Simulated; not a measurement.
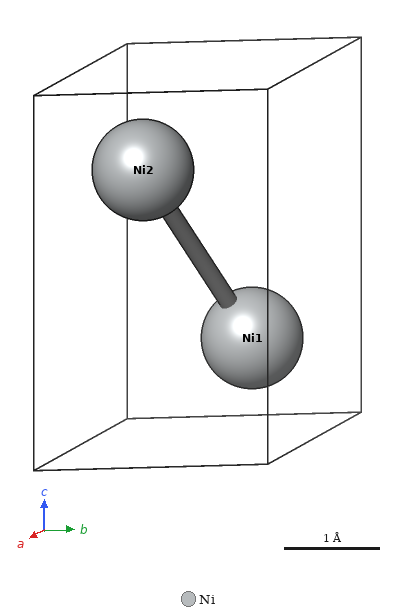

Figure 1. The input geometry (ball-and-stick view of the cell of the calculation, seen slightly off an axis; atoms are numbered from 1 in the order of the input). Near neighbours in the crystal (not all of them lie inside the picture): Ni has 12 Ni at 2.48 to 2.49 Å.

Run report: Ni, single-point calculation

Ni (P6₃/mmc, 2 atoms in the cell), computed with DFT, PBEsol, plane waves (420 eV) with PAW, scalar-relativistic, spin-polarised.

It belongs to a series of runs on one base structure; here: volume × 1.04. Figures and captions count atoms from 1; the log counts them from 0 in places.

Input file
```yaml
crystal:
  lattice:
    - [2.4798236899, 0.0, 0.0]
    - [-1.239911845, 2.1475903124, 0.0]
    - [0.0, 0.0, 4.0670799279]
  atoms:
    - { symbol: Ni, position: [0.3333333333, 0.6666666667, 0.25], spin: 0.671 }
    - { symbol: Ni, position: [0.6666666667, 0.3333333333, 0.75], spin: 0.671 }
hamiltonian:
  xc: pbesol
  pseudopotentials:
    kind: paw
    paw:
      Ni: "pseudopotentials/Ni.paw"
basis:
  ecutwfc: 420
  fft_grid_basis: typed
kpoints:
  mp_grid: { grid: [17, 17, 9], shift: [0, 0, 0] }
magnetization:
  spin_polarized: true
scf:
  occupations: { method: fermi_dirac, width: 0.05 }
  lower_state_search: "off"
output:
  stress: true
  write_density: true
  write_potential: true
  elf: true
  volumetric_format: npy
```

Run on 2 threads of an x86-64 CPU, shared host.

Log
```
Warning: [file] the record states the generating functional pbe (its physics header spells it `PBE`), which answers neither for hamiltonian.xc's functional nor for the pbesol family's — results may be inconsistent (PPs are generated against a specific XC)
Engine: dft, x86_64-unknown-linux-gnu
Pseudopotentials: kind: paw
Pseudopotential: Ni, paw, valence charge 18, recommended cutoff 420 eV (normal), [file]
Functional definition: PBEsol
  exchange = pbesol_x
  correlation = pbesol_c
Crystal: 2 atoms, lattice volume = 21.660 Å³
Basis set: ecut = 420 eV, 391 PW (Γ)
Bands: 23, of which v1, the nominal top of the filled ones, is band 18 counted from 1 (17 counted from 0)
Symmetry: 24 space group operations
Space group: P63/mmc (ITA 194), of the structure as read, at distance tolerance 2.8e-5 Å
Magnetic group: BNS 194.263 (UNI 1493), of the structure as read, at distance tolerance 2.8e-5 Å
k-points: 165 of 2601
Non-local potential: Ni, projectors of the file, l = 0: 3, l = 1: 2, l = 2: 3, l = 3: 1
PAW form: soft (Blöchl's): semilocal exchange-correlation on the pseudo side does not see the compensation charge
PAW frozen core: Ni, regenerated for the run's functional, and the local potential with it (the file was generated under x = pbe(κ = 0.804, μ = 0.2195149727645171), c = pbe(β = 0.06672455060314922))
PAW one-centre angular grid: Ni, 590 points (default); XC on 64 Gauss nodes
Initial density: superposition of atomic densities (chi_scale 0.1, normalization cell)
Starting moments: Σ|m| = 1.342 μB on 2 of 2 sites
Initial wavefunctions: pseudopotential atomic-orbital guess
Functional: x = pbesol(κ = 0.804, μ = 0.12345679012345678), c = pbesol(β = 0.046)
iter 1 solved again at ethr=3.47e-5 eV; its pass at ethr=3.10e-3 eV (dr2=1.25e-2 eV) is discarded
SCF iter   1: F=—  HF=-11609.848673 eV  |F-HF|=—  |Δ(HF+E_count)|=         —  Δρ=1.72e-2 (↑1.72e-2 ↓1.23e-2)  dr2=1.25e-2  dr2_m=3.71e-2  M=1.260 μB ∫|m|=1.309 μB  β_m=1.00  ethr=3.47e-5  ⟨swp⟩=1.2  Hψ=38592  notcnv=0
preconditioner: auto → none  [metal: Δε(μ)=0.003 eV  Ē_g=10.041 eV  σ=0.050 eV  W_gap=0.01  n_scr=8 (ndim 8)  ℏωp=35.7 eV  f_vac=0.000  D(μ)=4.48/eV (n_scr^D=96)  sad-step TF]
SCF iter   2: F=—  HF=-11609.858050 eV  |F-HF|=—  |Δ(HF+E_count)|=   9.38e-3  Δρ=1.01e-2 (↑1.01e-2 ↓4.33e-3)  dr2=1.74e-2  dr2_m=3.25e-3  M=1.253 μB ∫|m|=1.366 μB  β_m=1.00  ethr=3.46e-5  ⟨swp⟩=2.0  Hψ=14931  notcnv=0
SCF iter   3: F=—  HF=-11609.866009 eV  |F-HF|=—  |Δ(HF+E_count)|=   7.96e-3  Δρ=5.59e-3 (↑5.59e-3 ↓2.90e-3)  dr2=4.87e-3  dr2_m=1.20e-3  M=1.266 μB ∫|m|=1.398 μB  β_m=1.00  ethr=3.46e-5  ⟨swp⟩=2.0  Hψ=10230  notcnv=0
SCF iter   4: F=—  HF=-11609.877359 eV  |F-HF|=—  |Δ(HF+E_count)|=   1.14e-2  Δρ=2.08e-3 (↑2.08e-3 ↓4.77e-4)  dr2=5.83e-4  dr2_m=2.18e-4  M=1.272 μB ∫|m|=1.412 μB  β_m=1.00  ethr=1.35e-5  ⟨swp⟩=2.0  Hψ=15180  notcnv=0
SCF iter   5: F=—  HF=-11609.881928 eV  |F-HF|=—  |Δ(HF+E_count)|=   4.57e-3  Δρ=1.79e-3 (↑1.79e-3 ↓4.27e-4)  dr2=2.39e-4  dr2_m=2.30e-4  M=1.281 μB ∫|m|=1.426 μB  β_m=1.00  ethr=1.62e-6  ⟨swp⟩=2.1  Hψ=12268  notcnv=0
SCF iter   6: F=—  HF=-11609.884539 eV  |F-HF|=—  |Δ(HF+E_count)|=   2.61e-3  Δρ=1.37e-3 (↑1.37e-3 ↓3.39e-4)  dr2=1.36e-4  dr2_m=1.34e-4  M=1.287 μB ∫|m|=1.436 μB  β_m=1.00  ethr=6.64e-7  ⟨swp⟩=2.1  Hψ=12330  notcnv=0
SCF iter   7: F=—  HF=-11609.886254 eV  |F-HF|=—  |Δ(HF+E_count)|=   1.71e-3  Δρ=9.42e-4 (↑9.42e-4 ↓3.13e-4)  dr2=5.87e-5  dr2_m=7.36e-5  M=1.292 μB ∫|m|=1.444 μB  β_m=1.00  ethr=3.78e-7  ⟨swp⟩=2.0  Hψ=10400  notcnv=0
SCF iter   8: F=—  HF=-11609.887291 eV  |F-HF|=—  |Δ(HF+E_count)|=   1.04e-3  Δρ=5.32e-4 (↑5.32e-4 ↓5.27e-4)  dr2=1.88e-7  dr2_m=5.56e-5  M=1.296 μB ∫|m|=1.451 μB  β_m=1.00  ethr=1.63e-7  ⟨swp⟩=2.0  Hψ=10840  notcnv=0
SCF iter   9: F=—  HF=-11609.887917 eV  |F-HF|=—  |Δ(HF+E_count)|=   6.25e-4  Δρ=3.95e-4 (↑3.95e-4 ↓3.80e-4)  dr2=7.70e-8  dr2_m=2.97e-5  M=1.299 μB ∫|m|=1.456 μB  β_m=0.30  ethr=2.78e-10  ⟨swp⟩=10.7  Hψ=67082  notcnv=0
Mixer restart at iter 9: flushing history
spin-set hold released at iteration 9 (site moments contracting): the magnetisation degrees of freedom join the quasi-Newton model from the next iteration; the mixer history was flushed
SCF iter  10: F=—  HF=-11609.888421 eV  |F-HF|=—  |Δ(HF+E_count)|=   5.04e-4  Δρ=5.60e-4 (↑5.60e-4 ↓5.37e-4)  dr2=8.96e-8  dr2_m=5.97e-5  M=1.301 μB ∫|m|=1.460 μB  β_m=0.57  ethr=2.14e-10  ⟨swp⟩=10.6  Hψ=65989  notcnv=0
SCF iter  11: F=—  HF=-11609.888985 eV  |F-HF|=—  |Δ(HF+E_count)|=   5.64e-4  Δρ=5.56e-4 (↑4.38e-4 ↓5.56e-4)  dr2=1.79e-6  dr2_m=4.90e-5  M=1.308 μB ∫|m|=1.472 μB  β_m=0.82  ethr=2.14e-10  ⟨swp⟩=11.2  Hψ=71527  notcnv=0
SCF iter  12: F=—  HF=-11609.889009 eV  |F-HF|=—  |Δ(HF+E_count)|=   2.44e-5  Δρ=4.25e-4 (↑3.80e-4 ↓4.25e-4)  dr2=7.56e-5  dr2_m=1.69e-7  M=1.309 μB ∫|m|=1.475 μB  β_m=0.52  ethr=2.14e-10  ⟨swp⟩=3.1  Hψ=19813  notcnv=0
SCF iter  13: F=—  HF=-11609.888993 eV  |F-HF|=—  |Δ(HF+E_count)|=   1.61e-5  Δρ=6.96e-5 (↑8.15e-6 ↓6.96e-5)  dr2=6.41e-7  dr2_m=2.18e-7  M=1.310 μB ∫|m|=1.475 μB  β_m=0.48  ethr=2.14e-10  ⟨swp⟩=3.0  Hψ=19771  notcnv=0
iter 14 did not close the SCF: its close was put off for a magnetic moment that had not settled (scf_convergence_deferred on its scf_iter line)
SCF iter  14: F=-11609.888993 eV  HF=-11609.888993 eV  |F-HF|=4.51e-9  |Δ(HF+E_count)|=   2.30e-8  Δρ=1.17e-5 (↑5.59e-6 ↓1.17e-5)  dr2=1.16e-8  dr2_m=1.13e-8  M=1.310 μB ∫|m|=1.475 μB  β_m=0.74  ethr=2.14e-10  ⟨swp⟩=6.1  Hψ=48522  notcnv=0
SCF iter  15: F=-11609.888993 eV  HF=-11609.888993 eV  |F-HF|=6.91e-11  |Δ(HF+E_count)|=   1.27e-8  Δρ=1.00e-6 (↑1.00e-6 ↓8.18e-7)  dr2=1.90e-10  dr2_m=7.54e-11  M=1.310 μB ∫|m|=1.475 μB  ethr=3.22e-11  ⟨swp⟩=5.2  Hψ=39775  notcnv=0
SCF 1 converged in 15 iterations: F = -11609.888993 eV  dr2 = 1.90e-10
  greatest PAW one-centre occupation: 1.001 electrons in one spin orbital (limit 2), on the Ni atom at site 1 (counted from 0), in its partial waves of l = 1
```

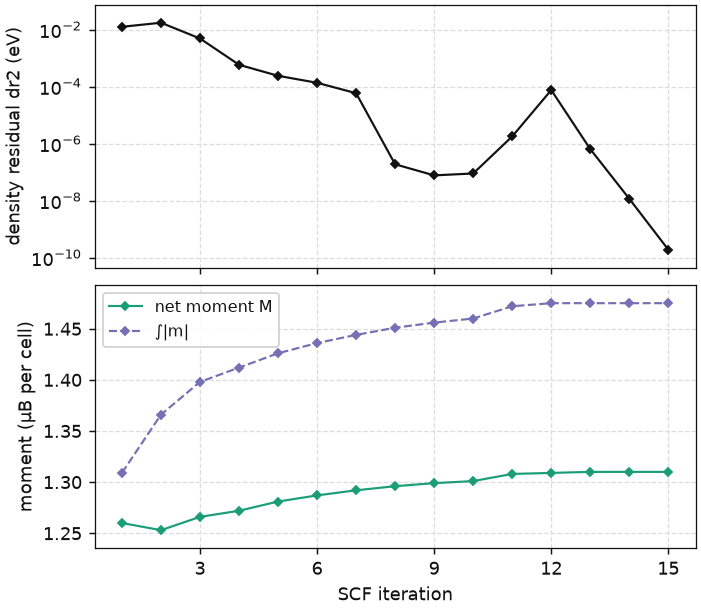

Figure 2. Convergence of the self-consistent field: density residual dr2 and magnetic moment against the SCF iteration. The residual falls unevenly and jumps up by a factor of two or more 2 times on the way down. The net moment stays at 1.3 μB per cell.

```
SCF converged after 15 iterations
Magnetization: 1.3101 μB (18.6550 up, 17.3450 down)
Absolute magnetization: 1.4770 μB (∫|ρ↑−ρ↓|, with the PAW one-centre terms)
Spin contamination: 0.0126 ħ² per cell (⟨S²⟩ above its minimum at these occupations)
Per-site moments (μB) at R_I (Å): [(0.6909223812117951, 1.0229272720933087), (0.6909223812117954, 1.0229272720933087)]
Free energy (F): -11609.888993 eV
Harris-Foulkes:  -11609.888993 eV  (|F-HF|=6.91e-11)
Internal energy: -11609.854574 eV  (E = F + TS)
E sigma→0 (E₀):  -11609.871783 eV
Entropy (-TS):   -0.034420 eV (-17.210 meV/atom)
Fermi energy:    18.134865 eV
--- Per-component energies (eV) ---
  E_band       = -568.313391
  E_kinetic    = 564.679783
  E_local      = -6856.784331  (includes V_loc(G=0)·N_el)
  E_nonlocal   = 1272.666636
  E_hartree    = 2857.561412
  E_xc         = -168.848873
  E_vxc        = -218.514280  (∫ρ·V_xc dr)
  E_paw        = -3189.151016  (= ΣΔE_a)
  E_vpaw       = -1045.483492  (= ΣTr[D̂ρ^β])
  E_aug_tail   = 0.000933  (compensation charges beyond the density's cutoff)
  E_ewald      = -6090.373697
  E_core_change = 0.394578  (= ΣΔE_core)
  E_smearing   = -0.034420  (= −TS)
  E_closure    = 0.000000  (closes the sum)
  Σ components = -11609.888993   (vs F -11609.888993, Δ=0.00e0)
--- Stress (GPa, compression-positive) ---
       -8.065849       0.000000       0.000000
       -0.000000      -8.065849       0.000000
        0.000000       0.000000      -7.990415
  P = ⅓ Tr σ = -8.0407 GPa (-80.407 kbar)
--- Band table (eV; the first three rows and the last of 330) ---
  k-point 0 ↑: bands = ["-85.2643", "-85.2301", "-45.8768", "-45.6981", "-45.6981", "-45.6665", "-45.6665", "-45.6548", "8.8973", "13.1606", "15.6346", "15.7357", "15.7357", "16.0077", "16.0077", "16.4190", "16.4190", "17.3785", "17.3785", "17.6083", "23.6584", "40.5326", "42.4760"]
  k-point 1 ↑: bands = ["-85.2632", "-85.2312", "-45.8701", "-45.6972", "-45.6972", "-45.6675", "-45.6675", "-45.6615", "9.0180", "13.1038", "15.6060", "15.7111", "15.7111", "15.9800", "15.9800", "16.4818", "16.4818", "17.1428", "17.3706", "17.3706", "24.4040", "40.5027", "42.0454"]
  k-point 2 ↑: bands = ["-85.2603", "-85.2341", "-45.8510", "-45.6945", "-45.6945", "-45.6810", "-45.6702", "-45.6702", "9.3748", "12.8758", "15.5276", "15.6680", "15.6680", "15.9071", "15.9071", "16.2653", "16.6347", "16.6347", "17.3401", "17.3401", "26.1742", "39.2756", "40.7231"]
  k-point 164 ↓: bands = ["-84.3628", "-84.3623", "-45.0131", "-45.0113", "-44.9710", "-44.9601", "-44.8684", "-44.8662", "14.8689", "14.9565", "15.2778", "15.2895", "15.8384", "15.8606", "17.0245", "17.1873", "18.1707", "18.2088", "23.3708", "23.3836", "25.2485", "25.8704", "27.4094"]
```

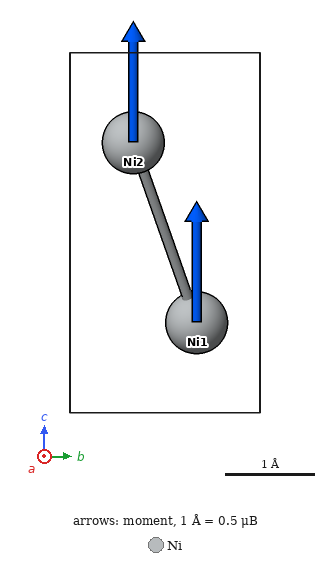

Figure 3. Magnetic moments of the sites as blue arrows (ball-and-stick view of the cell of the calculation, along the a axis; atoms are numbered from 1 in the order of the input); small moments hardly show. The run is collinear, so the axis drawn is arbitrary. Site moments: Ni1, Ni2 (0.69 μB). They are counted near the atoms and needn't add up to the moment of the cell.

Summary

| quantity | value |
| --- | --- |
| outcome | converged |
| space group (tolerance 0.01 Å) | P6₃/mmc (194) |
| electrons treated | 36 |
| free energy | −11609.8890 eV |
| Fermi energy | 18.135 eV |
| net moment of the cell | 1.31 μB |
| integrated absolute moment | 1.48 μB |
| pressure | −8.04 GPa |
| wall time | 14 s (CPU time 25 s) |
| peak memory | 0.48 GiB |

Remarks

Warnings of the run: the PAW datasets were made with another functional. The cell is under a tension of 8.0 GPa at this level, so it is not at its volume of zero pressure.
